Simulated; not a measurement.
Co (Fm-3m, No. 225): a calculation's starting geometry; the starting structure was generated, so it need not be a known form of this composition.

```
CELL_PARAMETERS angstrom
3.54169 0.00000 0.00000
0.00000 3.54169 0.00000
0.00000 0.00000 3.54169
ATOMIC_POSITIONS crystal
Co 0.00000 0.00000 0.00000
Co 0.00000 0.50000 0.50000
Co 0.50000 0.00000 0.50000
Co 0.50000 0.50000 0.00000
```

> What will an integrated-DPC-like image along [211] show? Simulated as the projected potential of neutral atoms (B = 0.8 Å²) blurred by a 0.64 Å probe, the thin-sample limit of integrated differential phase contrast. The display is stretched by a gamma of 0.8; percentages refer to the linear signal.

The columns repeat on a rectangular net of 1.25 × 2.04 Å (plane group p2mm). All columns are alike (Co). The shortest distance between visible columns is 1.25 Å in projection. Along the beam the structure repeats every 4.34 Å (by the cell; the image doesn't show it).

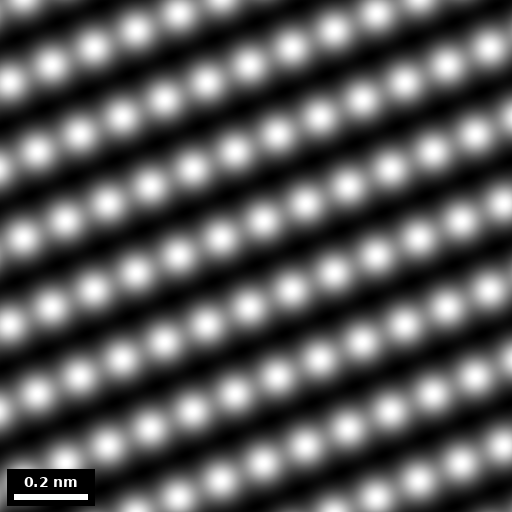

The simulated image.

Time and hardware: the PBE single point behind this took 1.5 s of wall time on 2 threads (processor not recorded). The program was a development build.
